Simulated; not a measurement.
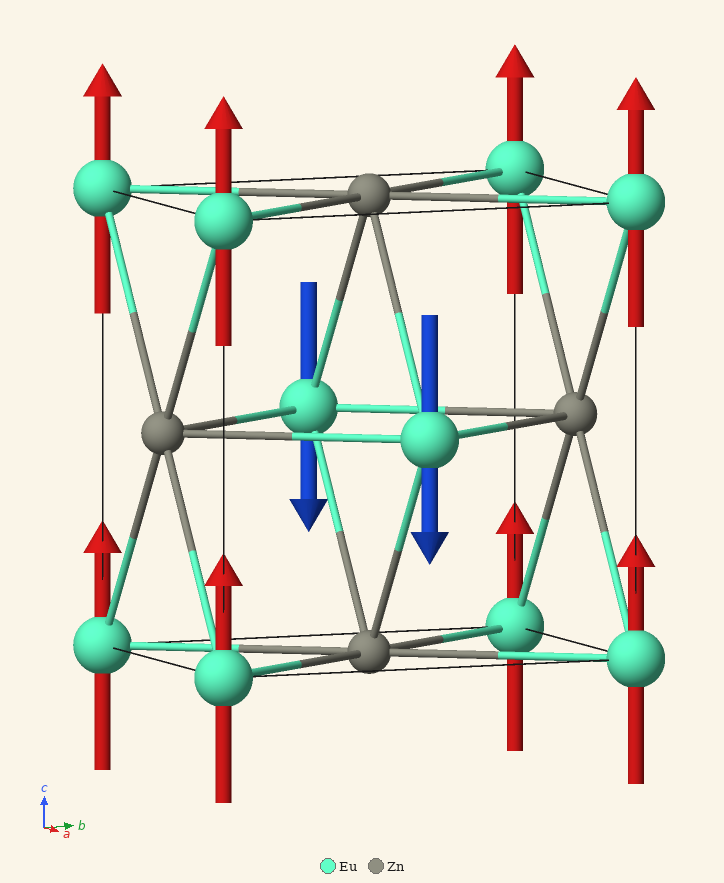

View slightly off an axis, drawn as a ball-and-stick model. The parallelepiped is the cell (the run's own, in a reduced setting). Arrows are the site magnetic moments above 0.25 μB; longer means larger, and red and blue are up and down (without spin-orbit coupling the axis itself is arbitrary).

This is the state reached for EuZn. Theory: DFT PBE, scalar-relativistic, plane waves, PAW. Numerical settings: plane waves up to 420 eV, k-points about 0.24 Å⁻¹ apart, Gaussian smearing of 0.05 eV, collinear spins.

> What magnetic order is shown?

Antiferromagnetic (within this cell). Site moments: 1 Eu +6.8 μB and 1 Eu −6.8 μB. The net spin moment of the whole cell is 0.0 μB.

The model was built from a structure type known for this compound. The cell was then strained or its atoms displaced on purpose. It was run through an electronic-structure code as a DFT input.

Timing: the PBE single point behind this (4 atoms in its input) took 68 s on 2 threads (processor not recorded). The program was a development build.
